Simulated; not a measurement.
# What a change does: band-structure calculation on AlP

System: AlP (F-43m, 2 atoms in the cell).
Method of the first run: DFT, LDA, all-electron LAPW, scalar-relativistic, no spin polarisation.

Its volume is 0.55 times that of the source entry. Text and figures count atoms from 1; the logs count them from 0 in places.

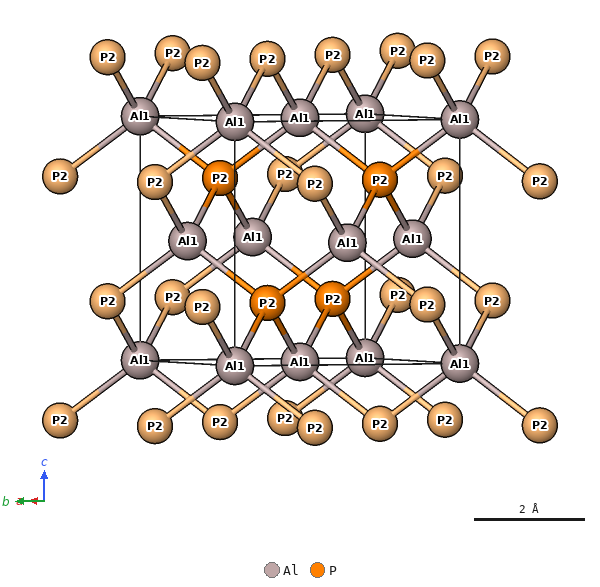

Figure 1. The structure as given in the input (ball-and-stick view of the cell 4 times as large as that of the calculation, set on its symmetry axes, seen at an oblique angle; neighbours outside the cell are drawn fainter; atoms are numbered from 1 in the order of the input). An atom can appear more than once, as a periodic image. Near neighbours in the periodic cell (some may lie outside the picture): Al has 4 P at 1.93 Å; P has 4 Al at 1.93 Å.

## Input, the first run
```yaml
crystal:
  lattice:
    - [0.0, 2.2258215404, 2.2258215404]
    - [2.2258215404, 0.0, 2.2258215404]
    - [2.2258215404, 2.2258215404, 0.0]
  atoms:
    - { symbol: Al, position: [0.0, 0.0, 0.0] }
    - { symbol: P, position: [0.25, 0.25, 0.25] }
kpoints:
  mp_grid: { grid: [12, 12, 12] }
  band_path:
    path:
      - [0.0, 0.0, 0.0]
      - [-0.5, -0.5, 0.0]
      - [-0.375, -0.375, 0.25]
      - [-0.375, 0.0, 0.375]
      - [0.0, 0.0, 0.0]
      - [0.0, 0.0, 0.5]
      - [-0.5, -0.25, 0.25]
      - [-0.5, -0.5, 0.0]
    npoints: 8
scf:
  occupations: { method: fermi_dirac, width: 0.05 }
hamiltonian:
  xc: lda
  pseudopotentials: { kind: all_electron, lapw: { basis_error: 0.001 } }
output:
  forces: true
  stress: true
  eigenvalues: true
  populations: true
  dos: { projected: true, de: 0.2, e_range: [-14, 8] }
```

Launched with:
```bash
dft run input.yaml --threads 1 --pin off --max-ram 2048MiB --backend cpu --events-out ev --progress --plain --runs-dir out
```

Hardware: 1 thread of Intel Xeon @ 2.50GHz (Skylake/Cascade Lake), 189 GiB of memory available, shared host.

## Output, shortened to warnings, some set-up lines, iterations and results (the first run)
```
Basis set: ecut = 385.1715051598452 eV, 339 PW (Γ), exchange–correlation at level 2
Symmetry: 24 space group operations
k-points: 72 of 1728 (time reversal used)
Initial density: superposition of atomic densities (chi_scale 0.1, normalization cell, long waves kept (reshape's long-wave potential 0.00 eV rms))
[...]
SCF iter   1: F=—  HF=-15858.326590 eV  |F-HF|=—  |Δ(HF+E_count)|=         —  Δρ=8.82e-2  dr2=1.94e0  ethr=8.09e-3  ⟨swp⟩=2.0  Hψ=7975  notcnv=0
SCF iter   2: F=—  HF=-15857.611789 eV  |F-HF|=—  |Δ(HF+E_count)|=   7.15e-1  Δρ=2.54e-2  dr2=1.16e-1  ethr=4.87e-4  ⟨swp⟩=2.0  Hψ=5786  notcnv=0
SCF iter   3: F=—  HF=-15857.576737 eV  |F-HF|=—  |Δ(HF+E_count)|=         —  Δρ=5.81e-3  dr2=3.79e-3  ethr=4.83e-4  ⟨swp⟩=2.1  Hψ=3172  notcnv=0
SCF iter   4: F=—  HF=-15857.575726 eV  |F-HF|=—  |Δ(HF+E_count)|=   1.01e-3  Δρ=7.72e-4  dr2=4.79e-5  ethr=1.58e-5  ⟨swp⟩=2.0  Hψ=2883  notcnv=0
SCF iter   5: F=—  HF=-15857.575712 eV  |F-HF|=—  |Δ(HF+E_count)|=   1.38e-5  Δρ=6.67e-5  dr2=5.14e-7  ethr=2.00e-7  ⟨swp⟩=2.0  Hψ=2883  notcnv=0
SCF iter   6: F=-15857.575712 eV  HF=-15857.575712 eV  |F-HF|=1.40e-9  |Δ(HF+E_count)|=   3.91e-7  Δρ=1.01e-5  dr2=8.98e-9  ethr=2.14e-9  ⟨swp⟩=2.3  Hψ=2935  notcnv=0
SCF 1 converged in 6 iterations: F = -15857.575712 eV  dr2 = 8.98e-9
NSCF: frozen V_eff on 57 k-points
SCF converged after 6 iterations
Free energy (F): -15857.575712 eV
Harris-Foulkes:  -15857.575712 eV  (|F-HF|=1.40e-9)
Internal energy: -15857.573874 eV  (E = F + TS)
E sigma→0 (E₀):  -15857.574793 eV
Entropy (-TS):   -0.001838 eV (-0.919 meV/atom)
Fermi energy:    15.014636 eV
--- Per-component energies (eV) ---
  E_band       = -1303.404609
  E_kinetic    = 15958.824322
  E_xc         = -1095.999841
  E_electrostatic = -30720.398356  (all electrons and nuclei)
  E_smearing   = -0.001838  (= −TS)
  E_closure    = 0.000000  (closes the sum)
  E_atoms      = -15852.106493  (free atoms, spherical and without spin; not in F)
  Σ components = -15857.575712   (vs F -15857.575712, Δ=0.00e0)
  Basis errors (estimates in eV, not in F): energy 4.5e-4 per atom: plane waves 4.1e-4 (2.5e-4 summed), levels above the bands 9.4e-74, relativity 1.4e-8, radial functions 3.9e-5, core shells 5.9e-12; eigenvalues (radial functions only) 1.6e-6; not estimated: angular momenta, meshes, grids; target …
--- Forces (eV/Å), atoms counted from 1 ---
  atom   1  Al     0.00000000    -0.00000000     0.00000000
  atom   2  P     -0.00000000     0.00000000    -0.00000000
  max |Σ_I F_I| component: 8.33e-17 eV/Å
--- Stress (GPa, compression-positive) ---
      170.179210       0.000000      -0.000000
        0.000000     170.179210       0.000000
       -0.000000       0.000000     170.179210
  P = ⅓ Tr σ = 170.1792 GPa (1701.792 kbar)
--- Löwdin populations: 2 sites ---
  site symbol       q [e]
     0     Al     12.5683
     1      P     15.3469
  spilling = 0.003026 (of n_electrons = 28.000000)
```

For the second run the input was changed thus:
```diff
-  pseudopotentials: { kind: all_electron, lapw: { basis_error: 0.001 } }
+  pseudopotentials: { kind: paw }
```

Predict how the results change.

The total energies belong to different models, so their difference says nothing on which is more stable or more accurate. The pressure goes from 170.18 to 170.81 GPa. The number of SCF iterations is the same. The plane waves at Γ go from 339 to 411. On the same kind of shared host the second run took about 0.15 times as long.

## Output, shortened to warnings, some set-up lines, iterations and results (the second run)
```
Basis set: ecut = 420 eV, 411 PW (Γ)
Symmetry: 24 space group operations
k-points: 72 of 1728 (time reversal used)
Initial density: superposition of atomic densities (neutral atoms: chi_scale 0, normalization atom), corrected by the library's trained network
[...]
SCF iter   1: F=—  HF=-1234.080277 eV  |F-HF|=—  |Δ(HF+E_count)|=         —  Δρ=6.45e-3  dr2=8.17e-3  ethr=1.77e-3  ⟨swp⟩=6.2  Hψ=5604  notcnv=0
SCF iter   2: F=—  HF=-1234.076656 eV  |F-HF|=—  |Δ(HF+E_count)|=   3.62e-3  Δρ=2.16e-3  dr2=5.07e-4  ethr=1.02e-4  ⟨swp⟩=3.0  Hψ=1579  notcnv=0
SCF iter   3: F=—  HF=-1234.076431 eV  |F-HF|=—  |Δ(HF+E_count)|=   2.25e-4  Δρ=7.13e-4  dr2=4.76e-5  ethr=6.34e-6  ⟨swp⟩=2.0  Hψ=798  notcnv=0
SCF iter   4: F=—  HF=-1234.076416 eV  |F-HF|=—  |Δ(HF+E_count)|=   1.45e-5  Δρ=4.81e-5  dr2=1.69e-7  ethr=5.95e-7  ⟨swp⟩=1.9  Hψ=728  notcnv=0
SCF iter   5: F=-1234.076416 eV  HF=-1234.076416 eV  |F-HF|=1.46e-9  |Δ(HF+E_count)|=   9.85e-8  Δρ=8.65e-6  dr2=4.64e-9  ethr=2.11e-9  ⟨swp⟩=2.0  Hψ=796  notcnv=0
SCF iter   6: F=-1234.076416 eV  HF=-1234.076416 eV  |F-HF|=9.09e-12  |Δ(HF+E_count)|=   1.42e-9  Δρ=4.51e-7  dr2=2.00e-11  ethr=5.80e-11  ⟨swp⟩=2.3  Hψ=2410  notcnv=0
SCF 1 converged in 6 iterations: F = -1234.076416 eV  dr2 = 2.00e-11
NSCF: frozen V_eff on 57 k-points
SCF converged after 6 iterations
Free energy (F): -1234.076416 eV
Harris-Foulkes:  -1234.076416 eV  (|F-HF|=9.09e-12)
Internal energy: -1234.074563 eV  (E = F + TS)
E sigma→0 (E₀):  -1234.075490 eV
Entropy (-TS):   -0.001853 eV (-0.926 meV/atom)
Fermi energy:    12.752382 eV
--- Per-component energies (eV) ---
  E_band       = 51.144335
  E_kinetic    = 121.057807
  E_local      = -37.879310  (includes V_loc(G=0)·N_el)
  E_nonlocal   = 57.494594
  E_hartree    = 14.383950
  E_xc         = -110.782974
  E_vxc        = -102.726706  (∫ρ·V_xc dr)
  E_paw        = -987.491958  (= ΣΔE_a)
  E_vpaw       = -15.569959  (= ΣTr[D̂ρ^β])
  E_aug_tail   = -0.000005  (compensation charges beyond the density's cutoff)
  E_ewald      = -291.029736
  E_core_change = 0.173068  (= ΣΔE_core)
  E_smearing   = -0.001853  (= −TS)
  E_closure    = 0.000000  (closes the sum)
  Σ components = -1234.076416   (vs F -1234.076416, Δ=0.00e0)
--- Forces (eV/Å), atoms counted from 1 ---
  atom   1  Al     0.00000000    -0.00000000    -0.00000000
  atom   2  P      0.00000000    -0.00000000    -0.00000000
  max |Σ_I F_I| component: 4.26e-16 eV/Å
--- Stress (GPa, compression-positive) ---
      170.806852       0.000000      -0.000000
       -0.000000     170.806852       0.000000
       -0.000000       0.000000     170.806852
  P = ⅓ Tr σ = 170.8069 GPa (1708.069 kbar)
--- Löwdin populations: 2 sites ---
  site symbol       q [e]
     0     Al      2.4982
     1      P      5.4109
  spilling = 0.011365 (of n_electrons = 8.000000)
```

## The two runs side by side

| quantity | the first run | the second run |
| --- | --- | --- |
| outcome | converged | converged |
| free energy per atom (eV) | −7928.7879 | −617.0382 |
| energy per atom, smearing taken to zero (eV) | −7928.7874 | −617.0377 |
| pressure (GPa) | 170.18 | 170.81 |
| largest force (eV/Å) | 0.000 | 0.000 |
| SCF iterations | 6 | 6 |
| irreducible k-points | 72 | 72 |
| plane waves at Γ | 339 | 411 |
| wall time (shared host) | 47 s | 6.8 s |

For the first run: The cell is under a pressure of 170 GPa at this level, so it is not at its equilibrium volume. For the second run: The cell is under a pressure of 171 GPa at this level, so it is not at its equilibrium volume.
